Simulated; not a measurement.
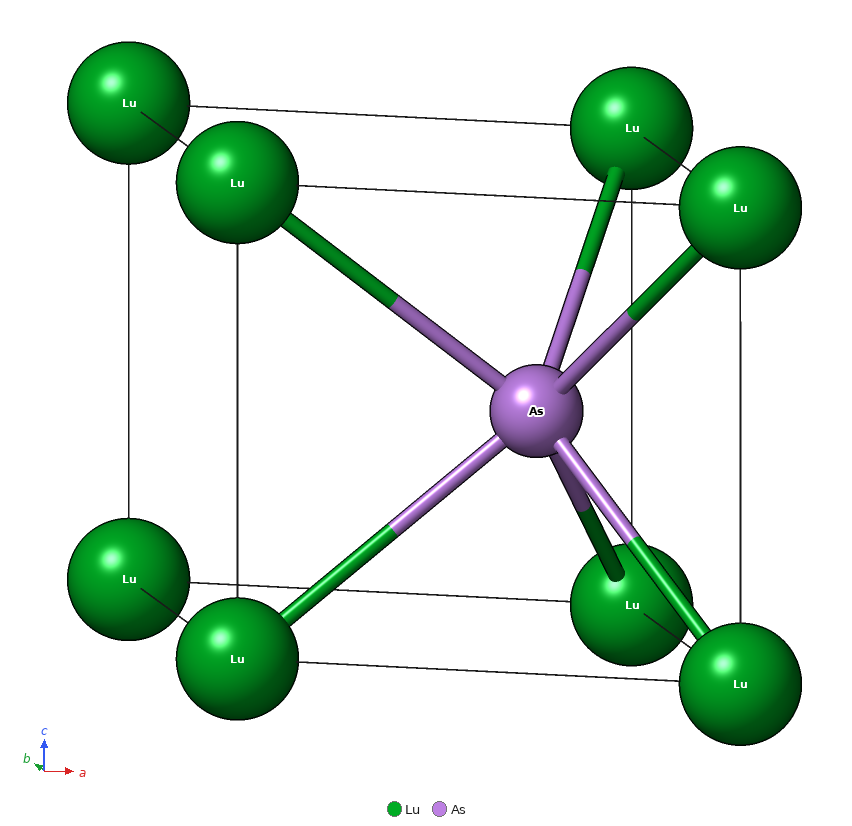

Ball-and-stick representation of a periodic structure, projected slightly off an axis. One conventional unit cell is framed, with atoms on its boundary repeated. Cell: a = 3.94 Å, b = 3.94 Å, c = 3.59 Å, α = 90.00°, β = 90.00°, γ = 120.00°.

It goes back to a structure type filled with these elements by a generator (whether the compound takes this form wasn't checked). Earlier steps of the study, as a rule a relaxation of our own, may have changed the cell and positions, so they can lie some per cent off the listed ones. It went into a calculation with the program.

Notes on the structure:

The material is LuAs. It is primitive hexagonal, space group P-6m2 (No. 187). It belongs to the family called tungsten carbide (WC) type. One cell contains 1 Lu, 1 As, 2 atoms in all. Lu is linked to six As in a trigonal prismatic arrangement at about 2.9 Å. Each As atom has six Lu in a trigonal prismatic arrangement at about 2.9 Å around it. The bonds build a three-dimensional framework.

Results below were computed with DFT PBE, scalar-relativistic, plane waves, PAW; the settings were E_cut = 420 eV, k-points on a 10×10×10 grid, Gaussian smearing of 0.05 eV, no spin polarisation.

Is the electronic structure metallic or gapped?

No gap: in this calculation bands cross the Fermi level.

Predict the Bader charges.

Lu +1.63 e; As -1.63 e.

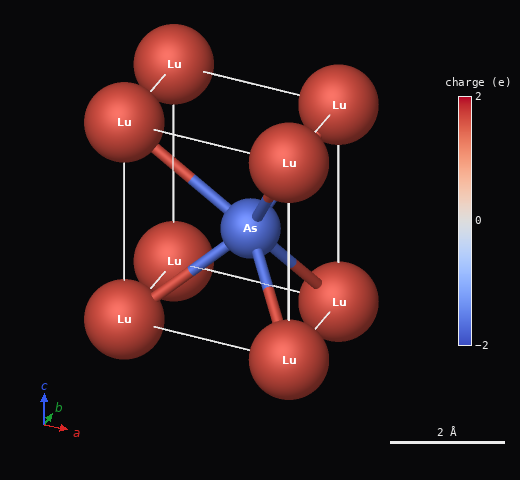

The atoms coloured by those charges. The run's cell of 2 atoms is drawn.

Do the forces and the stress vanish for this geometry?

Yes. All forces vanish to within 0.01 eV/Å. The pressure is 0.0 GPa, close to zero.

Run time: the PBE single point behind this (2 atoms in its input) took 25 s on 2 threads of Arm Neoverse V2, with a peak memory of 0.46 GiB. Launch command: `dft run input.yaml --threads 2 --pin off --max-ram 2662MiB --backend cpu --events-out ev --progress --plain --runs-dir out`. The host was shared, and the program was a development build.
